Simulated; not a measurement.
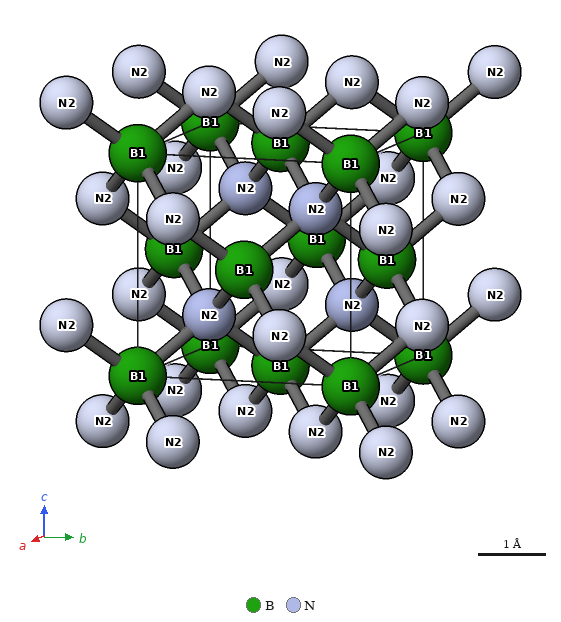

Figure 1. The structure (ball-and-stick view of the cell 4 times as large as that of the calculation, set on its symmetry axes, seen slightly off an axis; neighbours outside the cell are drawn fainter; atoms are numbered from 1 in the order of the input).

**BN: a changed input and its effect**

System: BN (F-43m, 2 atoms in the cell).
Method of run A: DFT, PBE, all-electron LAPW, scalar-relativistic, no spin polarisation.

Its volume is 0.80 times that of the source entry. Text and figures count atoms from 1; the logs count them from 0 in places.

**The input, run A**
```yaml
crystal:
  lattice:
    - [0.0, 1.6824384858, 1.6824384858]
    - [1.6824384858, 0.0, 1.6824384858]
    - [1.6824384858, 1.6824384858, 0.0]
  atoms:
    - { symbol: B, position: [0.0, 0.0, 0.0] }
    - { symbol: "N", position: [0.25, 0.25, 0.25] }
kpoints:
  mp_grid: { grid: [15, 15, 15] }
scf:
  occupations: { method: fermi_dirac, width: 0.05 }
hamiltonian:
  xc: pbe
  pseudopotentials: { kind: all_electron, lapw: { basis_error: 0.001 } }
output:
  forces: true
  stress: true
  eigenvalues: true
  populations: true
```

Command:
```bash
dft run input.yaml --threads 1 --pin off --max-ram 2048MiB --backend cpu --events-out ev --progress --plain --runs-dir out
```

Hardware: 1 thread of Intel Xeon (Granite Rapids), 64 GiB of memory available, shared host.

**Output, shortened to warnings, some set-up lines, iterations and results (run A)**
```
Basis set: ecut = 519.9701582757639 eV, 259 PW (Γ), exchange–correlation at level 2
Symmetry: 24 space group operations
k-points: 120 of 3375 (time reversal used)
Initial density: superposition of atomic densities (chi_scale 0.1, normalization cell, long waves kept (reshape's long-wave potential 0.00 eV rms))
[...]
SCF iter   1: F=—  HF=-2169.223698 eV  |F-HF|=—  |Δ(HF+E_count)|=         —  Δρ=2.03e-1  dr2=2.78e0  ethr=2.32e-2  ⟨swp⟩=2.0  Hψ=9153  notcnv=0
SCF iter   2: F=—  HF=-2167.995809 eV  |F-HF|=—  |Δ(HF+E_count)|=    1.23e0  Δρ=6.53e-2  dr2=2.56e-1  ethr=2.13e-3  ⟨swp⟩=2.0  Hψ=6407  notcnv=0
SCF iter   3: F=—  HF=-2167.918841 eV  |F-HF|=—  |Δ(HF+E_count)|=         —  Δρ=2.62e-2  dr2=4.23e-2  ethr=2.13e-3  ⟨swp⟩=2.1  Hψ=3372  notcnv=0
SCF iter   4: F=—  HF=-2167.911852 eV  |F-HF|=—  |Δ(HF+E_count)|=   6.99e-3  Δρ=2.44e-3  dr2=2.85e-4  ethr=3.53e-4  ⟨swp⟩=2.7  Hψ=3555  notcnv=0
SCF iter   5: F=—  HF=-2167.912008 eV  |F-HF|=—  |Δ(HF+E_count)|=   1.56e-4  Δρ=2.19e-4  dr2=1.43e-6  ethr=2.37e-6  ⟨swp⟩=2.7  Hψ=3038  notcnv=0
SCF iter   6: F=-2167.912008 eV  HF=-2167.912008 eV  |F-HF|=8.15e-9  |Δ(HF+E_count)|=   1.44e-7  Δρ=1.41e-5  dr2=5.24e-9  ethr=1.19e-8  ⟨swp⟩=3.0  Hψ=3337  notcnv=0
SCF 1 converged in 6 iterations: F = -2167.912008 eV  dr2 = 5.24e-9
SCF converged after 6 iterations
Free energy (F): -2167.912008 eV
Harris-Foulkes:  -2167.912008 eV  (|F-HF|=8.15e-9)
Internal energy: -2167.912008 eV  (E = F + TS)
E sigma→0 (E₀):  -2167.912008 eV
Fermi energy:    17.686631 eV
--- Per-component energies (eV) ---
  E_band       = -981.902779
  E_kinetic    = 2182.541862
  E_xc         = -305.239167
  E_electrostatic = -4045.214703  (all electrons and nuclei)
  E_smearing   = -0.000000  (= −TS)
  E_closure    = 0.000000  (closes the sum)
  E_atoms      = -2151.229577  (free atoms, spherical and without spin; not in F)
  Σ components = -2167.912008   (vs F -2167.912008, Δ=0.00e0)
  Basis errors (estimates in eV, not in F): energy 5.6e-4 per atom: plane waves 5.3e-4 (3.3e-4 summed), levels above the bands 3.3e-158, relativity 1.3e-8, radial functions 2.4e-5, core shells 0.0e0; eigenvalues (radial functions only) 8.1e-6; not estimated: angular momenta, meshes, grids; target …
--- Forces (eV/Å), atoms counted from 1 ---
  atom   1  B      0.00000000    -0.00000000    -0.00000000
  atom   2  N     -0.00000000     0.00000000     0.00000000
  max |Σ_I F_I| component: 1.11e-16 eV/Å
--- Stress (GPa, compression-positive) ---
      124.381788      -0.000000      -0.000000
       -0.000000     124.381788       0.000000
       -0.000000       0.000000     124.381788
  P = ⅓ Tr σ = 124.3818 GPa (1243.818 kbar)
--- Löwdin populations: 2 sites ---
  site symbol       q [e]
     0      B      4.6642
     1      N      7.3091
  spilling = 0.002231 (of n_electrons = 12.000000)
```

The input of run B differs as follows (lines with − go, lines with + come):
```diff
-  pseudopotentials: { kind: all_electron, lapw: { basis_error: 0.001 } }
+  pseudopotentials: { kind: nc }
-  populations: true
```

What does this change do to the results?

The total energies belong to different models, so their difference says nothing on which is more stable or more accurate. The pressure goes from 124.38 to 124.64 GPa. The SCF takes 7 iterations against 6. The plane waves at Γ go from 259 to 941. On the same kind of shared host run B took about 0.38 times as long.

**Output, shortened to warnings, some set-up lines, iterations and results (run B)**
```
Basis set: ecut = 1240 eV, 941 PW (Γ), exchange–correlation on 60×60×60 points (8 copies of the dense FFT grid, shifted against one another)
Symmetry: 24 space group operations
k-points: 120 of 3375 (time reversal used)
Initial density: superposition of atomic densities (chi_scale 0.1, normalization cell, long waves kept (reshape's long-wave potential 0.00 eV rms))
[...]
SCF iter   1: F=—  HF=-378.238738 eV  |F-HF|=—  |Δ(HF+E_count)|=         —  Δρ=2.10e-1  dr2=2.99e0  ethr=3.10e-3  ⟨swp⟩=5.6  Hψ=8049  notcnv=0
SCF iter   2: F=—  HF=-377.238796 eV  |F-HF|=—  |Δ(HF+E_count)|=    1.00e0  Δρ=7.15e-2  dr2=2.74e-1  ethr=3.10e-3  ⟨swp⟩=3.0  Hψ=3275  notcnv=0
SCF iter   3: F=—  HF=-377.169059 eV  |F-HF|=—  |Δ(HF+E_count)|=   6.97e-2  Δρ=2.43e-2  dr2=3.34e-2  ethr=3.10e-3  ⟨swp⟩=2.5  Hψ=1527  notcnv=0
SCF iter   4: F=—  HF=-377.163901 eV  |F-HF|=—  |Δ(HF+E_count)|=   5.16e-3  Δρ=3.02e-3  dr2=3.05e-4  ethr=4.18e-4  ⟨swp⟩=3.7  Hψ=2071  notcnv=0
SCF iter   5: F=—  HF=-377.164063 eV  |F-HF|=—  |Δ(HF+E_count)|=   1.63e-4  Δρ=3.02e-4  dr2=5.07e-6  ethr=3.82e-6  ⟨swp⟩=2.0  Hψ=1443  notcnv=0
SCF iter   6: F=—  HF=-377.164062 eV  |F-HF|=—  |Δ(HF+E_count)|=   1.63e-6  Δρ=2.08e-5  dr2=1.30e-8  ethr=1.25e-9  ⟨swp⟩=4.9  Hψ=5991  notcnv=0
SCF iter   7: F=-377.164062 eV  HF=-377.164062 eV  |F-HF|=3.13e-10  |Δ(HF+E_count)|=   4.86e-9  Δρ=2.70e-6  dr2=4.48e-10  ethr=1.62e-10  ⟨swp⟩=2.0  Hψ=3323  notcnv=0
SCF 1 converged in 7 iterations: F = -377.164062 eV  dr2 = 4.48e-10
SCF converged after 7 iterations
Free energy (F): -377.164062 eV
Harris-Foulkes:  -377.164062 eV  (|F-HF|=3.13e-10)
Internal energy: -377.164062 eV  (E = F + TS)
E sigma→0 (E₀):  -377.164062 eV
Fermi energy:    17.312210 eV
--- Per-component energies (eV) ---
  E_band       = 47.047606
  E_kinetic    = 282.154743
  E_local      = -163.087649  (includes V_loc(G=0)·N_el)
  E_nonlocal   = -16.914408
  E_hartree    = 43.989412
  E_xc         = -138.281529
  E_vxc        = -143.083655  (∫ρ·V_xc dr)
  E_ewald      = -385.024629
  E_smearing   = -0.000000  (= −TS)
  E_closure    = -0.000000  (closes the sum)
  Σ components = -377.164062   (vs F -377.164062, Δ=0.00e0)
--- Forces (eV/Å), atoms counted from 1 ---
  atom   1  B      0.00000000    -0.00000000    -0.00000000
  atom   2  N      0.00000000    -0.00000000     0.00000000
  max |Σ_I F_I| component: 7.31e-16 eV/Å
--- Stress (GPa, compression-positive) ---
      124.643289      -0.000000      -0.000000
       -0.000000     124.643289       0.000000
       -0.000000       0.000000     124.643289
  P = ⅓ Tr σ = 124.6433 GPa (1246.433 kbar)
```

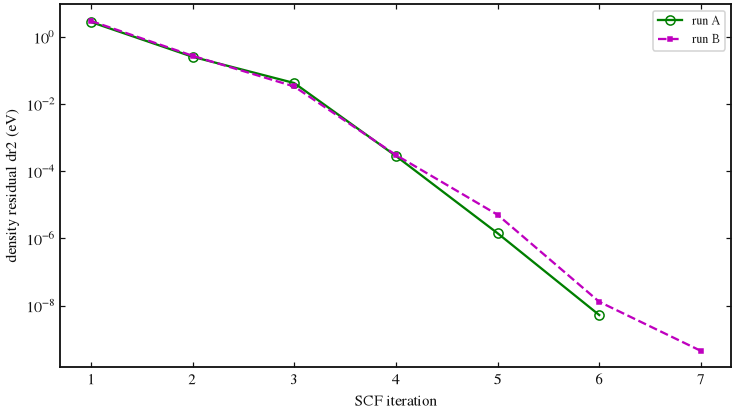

Figure 2. Convergence of the two runs: density residual dr2 against the SCF iteration. Run A takes 6 iterations in all, and run B takes 7.

**The two runs side by side**

```csv
quantity,run A,run B
outcome,converged,converged
free energy per atom (eV),−1083.9560,−188.5820
gap on the mesh (eV),4.75,4.74
pressure (GPa),124.38,124.64
largest force (eV/Å),0.000,0.000
SCF iterations,6,7
irreducible k-points,120,120
plane waves at Γ,259,941
wall time (shared host),7.7 s,2.9 s
```

For run A: The cell is under a pressure of 124 GPa at this level, so it is not at its volume of zero pressure. For run B: The cell is under a pressure of 125 GPa at this level, so it is not at its volume of zero pressure.
